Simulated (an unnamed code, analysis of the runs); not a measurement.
# A homologous series of junctions, from (CF2)2 chain with isocyanide ends, between Ag (111) faces with adatoms, part 2 of 5

Wanted: G and thermopower along the series, and a fit against length.

unnamed code; DFT PBE, plane waves, PAW; relaxation of a junction, electrodes held but for their tips (the session's first sound run).

So far. Step 2 (Relaxation of the scattering region, 57 atoms, molecule …): The largest force component on a free atom ends at 0.047 eV/Å, under the limit of 0.05. The apex atoms end 10.08 Å apart, and their nearest bridge atoms lie at 2.08 Å (Ag–C) and 2.08 Å (Ag–C).

## 3. Transmission, 57 atoms, molecule perfluoroalkane C2, isocyanide ends, units 2

This step: DFT PBE, plane waves, PAW; transmission of a junction between electrodes (unnamed code).

The cell is now read as a scatterer between two semi-infinite leads, named by two sites one period apart. The scattering states in its self-consistent potential are matched to the leads' states at each energy. A mesh across the current samples the surface zone of the faces.

The input, input.yaml:

```yaml
crystal:
  lattice:
    - [8.8034794258, 0.0, 0.0]
    - [4.4017397129, 7.6240368244, 0.0]
    - [0.0, 0.0, 24.1354529665]
  atoms:
    - { symbol: Ag, position: [0.833333333, 0.833333333, 0.0] }
    - { symbol: Ag, position: [0.833333333, 0.166666667, 0.0] }
    - { symbol: Ag, position: [0.833333333, 0.5, 0.0] }
    - { symbol: Ag, position: [0.166666667, 0.833333333, 0.0] }
    - { symbol: Ag, position: [0.166666667, 0.166666667, 0.0] }
    - { symbol: Ag, position: [0.166666667, 0.5, 0.0] }
    - { symbol: Ag, position: [0.5, 0.833333333, 0.0] }
    - { symbol: Ag, position: [0.5, 0.166666667, 0.0] }
    - { symbol: Ag, position: [0.5, 0.5, 0.0] }
    - { symbol: Ag, position: [0.944444444, 0.944444444, 0.099273199] }
    - { symbol: Ag, position: [0.944444444, 0.277777778, 0.099273199] }
    - { symbol: Ag, position: [0.944444444, 0.611111111, 0.099273199] }
    - { symbol: Ag, position: [0.277777778, 0.944444444, 0.099273199] }
    - { symbol: Ag, position: [0.277777778, 0.277777778, 0.099273199] }
    - { symbol: Ag, position: [0.277777778, 0.611111111, 0.099273199] }
    - { symbol: Ag, position: [0.611111111, 0.944444444, 0.099273199] }
    - { symbol: Ag, position: [0.611111111, 0.277777778, 0.099273199] }
    - { symbol: Ag, position: [0.611111111, 0.611111111, 0.099273199] }
    - { symbol: Ag, position: [0.055555556, 0.055555556, 0.198546397] }
    - { symbol: Ag, position: [0.055555556, 0.388888889, 0.198546397] }
    - { symbol: Ag, position: [0.055555556, 0.722222222, 0.198546397] }
    - { symbol: Ag, position: [0.388888889, 0.055555556, 0.198546397] }
    - { symbol: Ag, position: [0.388888889, 0.388888889, 0.198546397] }
    - { symbol: Ag, position: [0.388888889, 0.722222222, 0.198546397] }
    - { symbol: Ag, position: [0.722222222, 0.055555556, 0.198546397] }
    - { symbol: Ag, position: [0.722222222, 0.388888889, 0.198546397] }
    - { symbol: Ag, position: [0.722222222, 0.722222222, 0.198546397] }
    - { symbol: Ag, position: [0.500073154, 0.5001255392, 0.2911925018] }
    - { symbol: C, position: [0.4882050265, 0.5000438478, 0.3773924123] }
    - { symbol: "N", position: [0.4577981474, 0.5000205158, 0.4252399935] }
    - { symbol: C, position: [0.4249575154, 0.4999905605, 0.4819118243] }
    - { symbol: F, position: [0.4149747577, 0.355527923, 0.4952618887] }
    - { symbol: F, position: [0.2704884556, 0.6444118174, 0.4952751957] }
    - { symbol: C, position: [0.5750424846, 0.5000094395, 0.5180881757] }
    - { symbol: F, position: [0.5850252423, 0.644472077, 0.5047381113] }
    - { symbol: F, position: [0.7295115444, 0.3555881826, 0.5047248043] }
    - { symbol: "N", position: [0.5422018526, 0.4999794842, 0.5747600065] }
    - { symbol: C, position: [0.5117949735, 0.4999561522, 0.6226075877] }
    - { symbol: Ag, position: [0.499926846, 0.4998744608, 0.7088074982] }
    - { symbol: Ag, position: [0.277777778, 0.277777778, 0.801453603] }
    - { symbol: Ag, position: [0.277777778, 0.611111111, 0.801453603] }
    - { symbol: Ag, position: [0.277777778, 0.944444444, 0.801453603] }
    - { symbol: Ag, position: [0.611111111, 0.277777778, 0.801453603] }
    - { symbol: Ag, position: [0.611111111, 0.611111111, 0.801453603] }
    - { symbol: Ag, position: [0.611111111, 0.944444444, 0.801453603] }
    - { symbol: Ag, position: [0.944444444, 0.277777778, 0.801453603] }
    - { symbol: Ag, position: [0.944444444, 0.611111111, 0.801453603] }
    - { symbol: Ag, position: [0.944444444, 0.944444444, 0.801453603] }
    - { symbol: Ag, position: [0.388888889, 0.388888889, 0.900726801] }
    - { symbol: Ag, position: [0.388888889, 0.722222222, 0.900726801] }
    - { symbol: Ag, position: [0.388888889, 0.055555556, 0.900726801] }
    - { symbol: Ag, position: [0.722222222, 0.388888889, 0.900726801] }
    - { symbol: Ag, position: [0.722222222, 0.722222222, 0.900726801] }
    - { symbol: Ag, position: [0.722222222, 0.055555556, 0.900726801] }
    - { symbol: Ag, position: [0.055555556, 0.388888889, 0.900726801] }
    - { symbol: Ag, position: [0.055555556, 0.722222222, 0.900726801] }
    - { symbol: Ag, position: [0.055555556, 0.055555556, 0.900726801] }
kpoints:
  mp_grid: { grid: [4, 4, 1] }
scf:
  occupations: { method: fermi_dirac, width: 0.1 }
hamiltonian:
  xc: pbe
output:
  transmission: { leads: [[48, 8]], e_range: [-0.7, 0.7], de: 0.035, kmesh: [4, 4] }
  dos: { projected: true, e_range: [-5, 4] }
  write_potential: true
  write_density: true
  volumetric_format: npy
```

Run with:

```
$ dft run input.yaml --threads 16 --pin off --max-ram 61440MiB --backend cuda --events-out ev --progress --plain --runs-dir out --max-vram 78GiB
```

Numbers of over 12 decimals in the logs are rounded to 6 here.

The program printed:

```text
[...]
Crystal: 57 atoms, lattice volume = 1619.925 Å³
Basis set: ecut = 420 eV, 31635 PW (Γ)
Bands: 569, of which v1, the nominal top of the filled ones, is band 474 counted from 1 (473 counted from 0)
Symmetry: 2 space group operations
[...]
k-points: 10 of 16
[...]
SCF iter   1: F=—  HF=-361748.386249 eV  |F-HF|=—  |Δ(HF+E_count)|=         —  Δρ=3.74e-3  dr2=2.28e0  ethr=1.77e-3  ⟨swp⟩=5.8  Hψ=20605  notcnv=0  defer=419
[...]
SCF iter   6: F=—  HF=-361747.904341 eV  |F-HF|=—  |Δ(HF+E_count)|=   6.06e-2  Δρ=1.08e-3  dr2=1.53e-1  ethr=5.77e-5  ⟨swp⟩=2.0  Hψ=8011  notcnv=0  defer=611
[...]
SCF iter  12: F=—  HF=-361747.866886 eV  |F-HF|=—  |Δ(HF+E_count)|=   2.10e-4  Δρ=8.80e-6  dr2=6.77e-6  ethr=4.66e-8  ⟨swp⟩=2.0  Hψ=7939  notcnv=0  defer=605
[...]
SCF iter  14: F=-361747.885057 eV  HF=-361747.885057 eV  |F-HF|=3.96e-8  |Δ(HF+E_count)|=   1.47e-6  Δρ=1.33e-6  dr2=5.79e-8  ethr=1.06e-11  ⟨swp⟩=11.5  Hψ=27926  notcnv=0
SCF 1 converged in 14 iterations: F = -361747.885057 eV  dr2 = 5.79e-8
[...]
transmission: 33 of 300 steps passed
transmission: 62 of 300 steps passed
[...]
transmission: 273 of 300 steps passed
[...]
SCF converged after 14 iterations
[...]
--- Transmission ---
  basis      : 583 plane waves across, 30 finite elements along
  points     : 10, standing for a mesh of 4 x 4
  on the GPU : 10 of these points
  filling    : by the input's occupations and mesh, since the crystals that have channels conduct as metals do. If one of these is a semiconductor, that mesh has misplaced its level
  energies   : 41 from -0.700000 to 0.700000 eV about the Fermi level, 0.035000 eV apart; the leads are filled to 0.000000 eV, and channels, transmission and decay are at 0.000000 eV
  crystal 0  : Ag9, at the sites [48, 8], period 2.3960 Å, over 11.98 Å; its Hamiltonian steps by up to 65.4 meV: too much for a lead, lay more layers or, if its atoms are ordered, name the step of that order
    offset         : up to 0.0000 Å between an atom of the period and one for which it stands
    filled         : 35.1 meV under the level at which it is neutral
    channels       : 7.437500e0 a spin
    conductance    : 8.8619e14 S/m² at 300 K; may be off by some 0.0 % by where its bands' edges are placed, 11.6 % from the k-mesh, 0.1 % from the distance to neutral
  junction   : crystal 0 to crystal 0, 0.50 to 22.24 Å
    transmission   : 2.094866e-2 a spin
    conductance    : 2.8236e12 S/m² at 300 K (2.9305e12 on every other point, 2.8144e12 on every other energy)
    error estimate : 0.3 % from the energy spacing and 15.7 % from band edges of the leads and from resonances (wavevectors taken as independent; lower de), 7.7 % from the k-mesh, 107.5 % from the steps of its leads' Hamiltonians or their offsets (lay more layers), 32.9 % from the distance to neutral
    resistance     : 3.5303e-1 Ω µm² beyond half of each lead's own
```

Elapsed: 2.5 min, on 1 × NVIDIA GB200 with 16 threads of Arm Neoverse V2, shared host; peak memory 16 GiB; 19 min of CPU time.

In the SCF lines HF is the Harris–Foulkes energy and dr2 the Hartree energy of the density residual, in eV; the loop may stop once dr2 is under the threshold and the program's other checks hold. Hψ counts applications of the Hamiltonian.

This step gave:

* energy at zero smearing: -361747.6065 eV
* transmission at the Fermi level (a spin, zone mean): 0.02095
* potential step in the lower lead: 65.4 meV
* conductance of the junction: 0.02446 G₀
* conductance of the bulk lead, a 3×3 cell, mean over the mesh: 7.677 G₀
* channels of the bulk lead, one spin, mean over the mesh: 7.438

The transmission, one spin by energy, zero at the Fermi level:

| energy (eV) | transmission, one spin |
| --- | --- |
| -0.700 | 5.0e-4 |
| -0.595 | 7.4e-4 |
| -0.490 | 0.00116 |
| -0.385 | 0.00202 |
| -0.280 | 0.00372 |
| -0.175 | 0.00699 |
| -0.070 | 0.0137 |
| 0.000 | 0.0209 |
| 0.070 | 0.0397 |
| 0.175 | 0.107 |
| 0.280 | 0.363 |
| 0.385 | 0.894 |
| 0.490 | 0.947 |
| 0.595 | 1.20 |
| 0.700 | 1.33 |

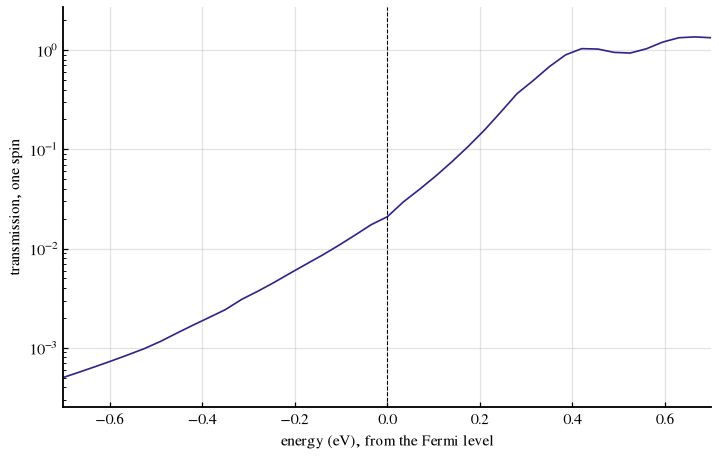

Transmission, one spin against energy.

Table of open channels of the lead, one spin by energy, zero at the Fermi level:

| energy (eV) | open channels of the lead, one spin |
| --- | --- |
| -0.700 | 5.69 |
| -0.630 | 5.69 |
| -0.525 | 5.69 |
| -0.455 | 6.81 |
| -0.385 | 6.81 |
| -0.280 | 7.56 |
| -0.210 | 7.69 |
| -0.140 | 7.69 |
| -0.035 | 7.69 |
| 0.000 | 7.44 |
| 0.035 | 7.69 |
| 0.140 | 7.69 |
| 0.210 | 7.69 |
| 0.280 | 7.69 |
| 0.385 | 7.31 |
| 0.455 | 7.31 |
| 0.525 | 7.31 |
| 0.630 | 7.31 |
| 0.700 | 7.31 |

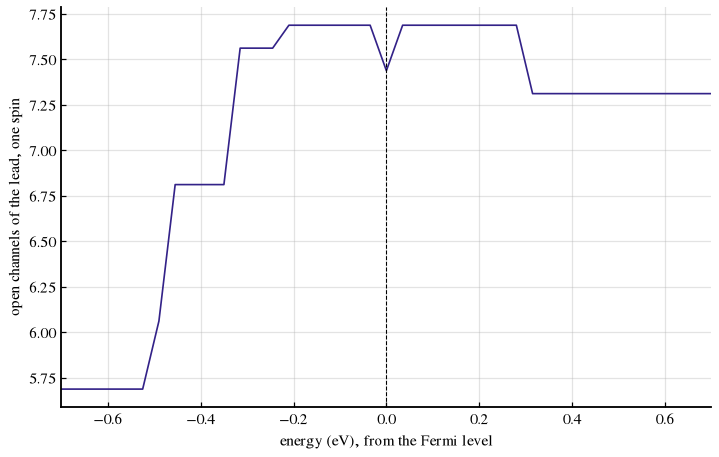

Open channels of the lead, one spin against energy.

The planar mean of the electrostatic potential energy, less the Fermi level oscillates, so the rows of the table below give means over windows of 2.5 Å about each position, cut where the curve ends. Its maxima inside the range that stand out by 2 % of the span (Å: eV): 1.3: 0.766, 3.6: 1.07, 6.3: 2.77, 8.2: 3.63, 9.7: 2.80, 11.0: 2.58, 13.3: 2.68, 14.5: 2.80, 15.9: 3.63, 17.9: 2.77, 20.4: 0.811, 22.9: 1.14. Its minima: 2.4: -12.1, 4.8: -11.9, 7.0: 2.33, 9.1: 2.23, 10.3: 2.14, 12.1: -1.99, 13.7: 2.19, 15.0: 2.23, 17.1: 2.33, 19.4: -11.9, 21.8: -12.1.

Planar mean of the electrostatic potential energy, less the Fermi level against z; means over each step:

| z (Å) | planar mean of the electrostatic potential energy, less the Fermi level (eV) |
| --- | --- |
| 0.0 | -5.21 |
| 2.5 | -5.29 |
| 5.0 | -4.90 |
| 7.5 | 2.91 |
| 10.0 | 2.44 |
| 12.5 | 0.620 |
| 15.0 | 2.79 |
| 17.5 | 1.75 |
| 20.0 | -5.56 |
| 22.5 | -5.59 |

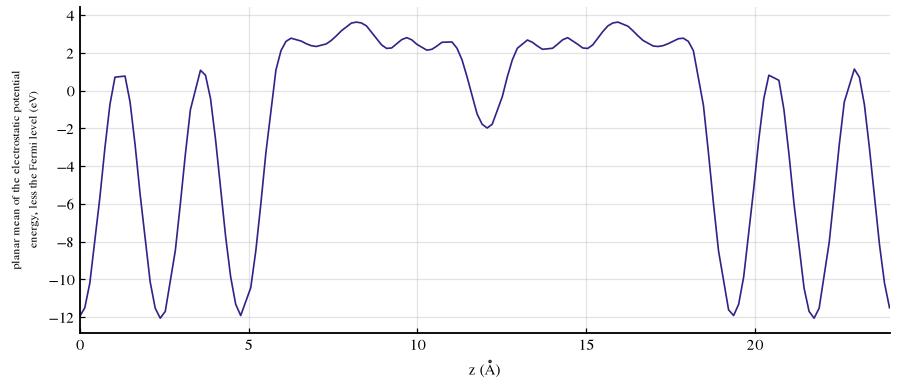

Planar mean of the electrostatic potential energy, less the Fermi level against z.

By hand: the program gives 2.8236 × 10^12 S/m² over the cell's cross-section of 67.12 Å² = 6.712 × 10^-19 m², so one cell conducts 1.895 × 10^-6 S. Divided by G0 = 2e²/h = 7.748 × 10^-5 S this is 0.0245 G0, a resistance of 528 kΩ.

The conductance is 0.0245 G₀. The value hangs on where a semilocal functional puts the molecule's levels, which is known only roughly. The lead's Hamiltonian steps by 65.4 meV, which the program calls too much for a lead. The largest term of the program's error estimate is 108 %, from the steps of its leads' Hamiltonians or their offsets.

## 4. Conductance and thermopower from T(E), 57 atoms

This step: Landauer integrals over the computed T(E), interpolated linearly between its energies (analysis of the runs above).

Conductance and thermopower are moments of T(E) over the thermal window; sliding the window along E stands for a gate that leaves T(E) rigid.

Numbers from this step:

| Quantity | Value |
| --- | --- |
| conductance at 300 K, interpolated from T(E) | 0.02419 G₀ |
| thermopower at 300 K | -62.26 μV/K |
| Lorenz number over L0 | 1.171 |

T(E) held rigid; rough near sharp steps of T(E). Table of conductance at 300 K by shift of the leads' level:

| shift of the leads' level (eV) | conductance at 300 K (G₀) |
| --- | --- |
| -0.350 | 0.00258 |
| -0.300 | 0.00346 |
| -0.250 | 0.00465 |
| -0.200 | 0.00629 |
| -0.150 | 0.00858 |
| -0.100 | 0.0119 |
| -0.050 | 0.0167 |
| 0.000 | 0.0242 |
| 0.050 | 0.0371 |
| 0.100 | 0.0588 |
| 0.150 | 0.0968 |
| 0.200 | 0.166 |
| 0.250 | 0.284 |
| 0.300 | 0.461 |
| 0.350 | 0.684 |

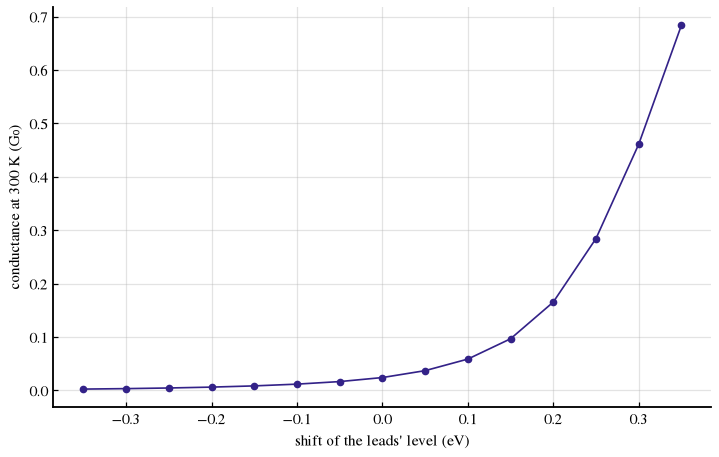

Conductance at 300 K against shift of the leads' level.

T(E) held rigid; rough near sharp steps of T(E). The thermopower at 300 K by shift of the leads' level:

| shift of the leads' level (eV) | thermopower at 300 K (μV/K) |
| --- | --- |
| -0.350 | -43.0 |
| -0.300 | -43.8 |
| -0.250 | -44.6 |
| -0.200 | -45.8 |
| -0.150 | -47.6 |
| -0.100 | -50.3 |
| -0.050 | -54.2 |
| 0.000 | -62.3 |
| 0.050 | -68.8 |
| 0.100 | -74.6 |
| 0.150 | -80.6 |
| 0.200 | -82.7 |
| 0.250 | -76.0 |
| 0.300 | -63.0 |
| 0.350 | -46.4 |

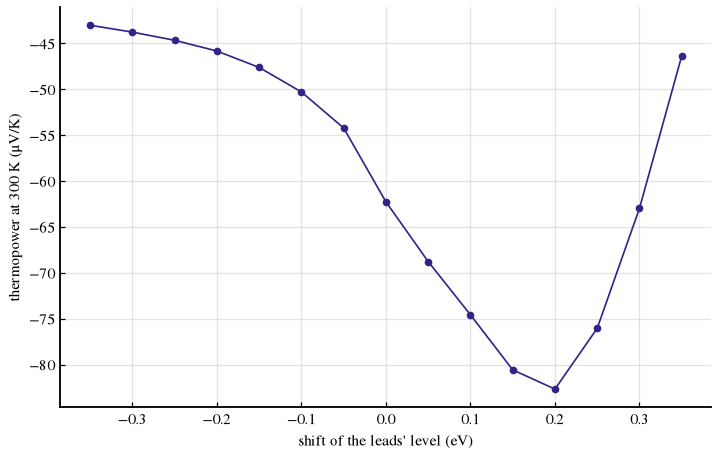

Thermopower at 300 K against shift of the leads' level.

The two levels move by half the bias each and T(E) is held rigid. Table of current from the zero-bias T(E) by bias:

| bias (V) | current from the zero-bias T(E) (μA) |
| --- | --- |
| 0.000 | 0 |
| 0.100 | 0.195 |
| 0.200 | 0.431 |
| 0.300 | 0.765 |
| 0.400 | 1.29 |
| 0.500 | 2.16 |
| 0.600 | 3.60 |
| 0.700 | 5.82 |
| 0.800 | 8.90 |

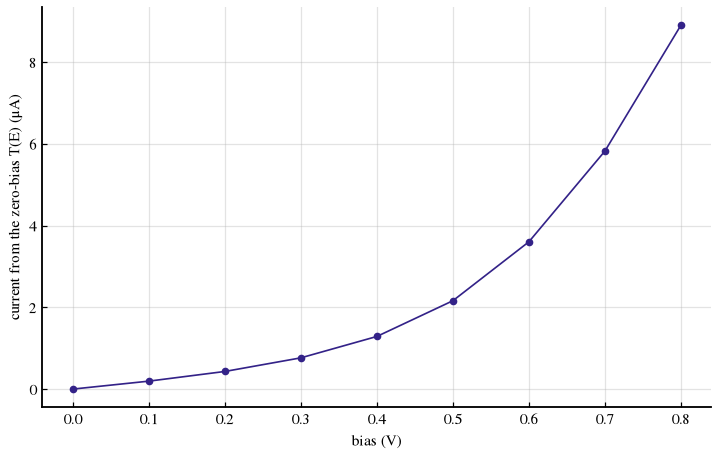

Current from the zero-bias T(E), plotted against bias.

By hand, Mott's formula: S = −(π²k²T/3e) d ln T/dE, and π²k²T/3e = 7.33 μV/K × eV at 300 K. The computed T is 0.0137 at -0.070 eV and 0.0397 at +0.070 eV, so d ln T/dE ≈ 7.63 per eV and S ≈ -55.9 μV/K, against -62.3 from the integrals.

The thermopower is -62.3 μV/K. The Lorenz ratio is 1.17, where the Wiedemann-Franz law gives 1. These values rest on a semilocal level alignment and on the mesh across the current. Moving the level by up to 0.1 eV either way gives -75 to -50 μV/K.

(Part 2 of 5 ends here.)

[Logs are printed without paths, hosts, clocks, repeated set-up lines and the standing remarks that a program may print on its own settings, such as how far it seeks lower states.]

[Hosts, paths, dates, database ids (printed as entryN), source tags and the programs' standing remarks are cut or masked in the printed files.]
